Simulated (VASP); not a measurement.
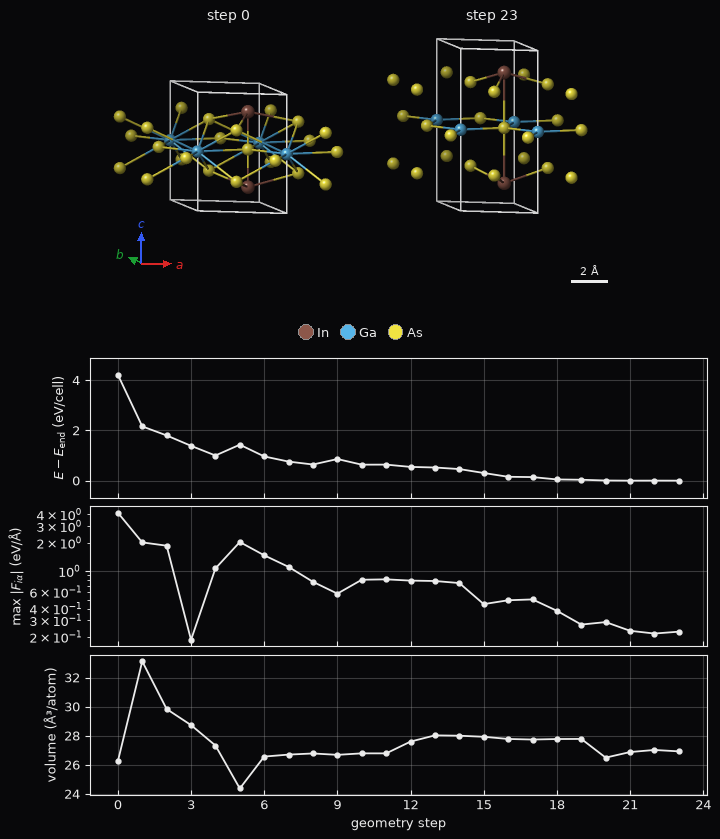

First and last geometry of a relaxation of crystalline In2GaAs3 (a generated structure, set up in P-6m2), with the history of the run. The picture is a ball-and-stick view of the cell of the calculation, seen slightly off an axis.

The run lets cell and atoms move.

All numbers below come from Kohn-Sham DFT of a periodic cell, PBE, VASP PAW PBE potentials, recommended in VASP 6.6.1.

Input file:
```
PREC = Normal
ENCUT = 520
EDIFF = 1E-4
ISMEAR = 0
SIGMA = 0.15
LREAL = False
LASPH = True
NELM = 60
ALGO = Fast
ISIF = 3
LWAVE = False
LCHARG = False
GGA = PE
IBRION = 2
NSW = 24
EDIFFG = -0.08
```

Launched with:
```bash
cat potpaw_PBE.64/In_d/POTCAR potpaw_PBE.64/Ga_d/POTCAR potpaw_PBE.64/As/POTCAR > POTCAR
mpirun -np 1 vasp_std > vasp.out
```

What do the curves and the structures tell?

Answer. The relaxation stopped without meeting its thresholds, so the last structure isn't shown to be converged. Over 23 geometry steps the energy falls by 4.220 eV per cell of the calculation. Largest force component: 4.2 eV/Å at the start, 0.23 eV/Å at the end. The pressure goes from 11.39 to −0.14 GPa. The largest moves relative to the cell, 0.38 Å, are those of As atoms. Largest moves by element: As 0.38 Å, In 0.22 Å. Ga stays in place. The drawn cell changes as follows: a = b 5.176 → 4.483 Å (−13.4 %), c 6.786 → 9.280 Å (+36.8 %); the volume changes by +2.6 %. Among the contacts that change: As–As 2.946 → 4.781 Å, As–In 2.156 → 3.167 Å, In–In 2.473 → 2.947 Å, As–Ga 2.989 → 2.589 Å. Among the angles between lasting bonds that change: In–In–As 102.9° → 106.7°, As–In–As 77.1° → 73.3°, As–In–As 115.2° → 112.1°. The space group stays P-6m2 (No. 187). It ran on 1 thread of AMD EPYC 9R45 96-Core Processor (Zen 5), with other jobs on the host.

The PBE cell relaxation behind this (6 atoms in its input) lasted 4.5 min of wall time on one MPI rank of AMD EPYC 9R45 (Zen 5). The machine was shared with other jobs.
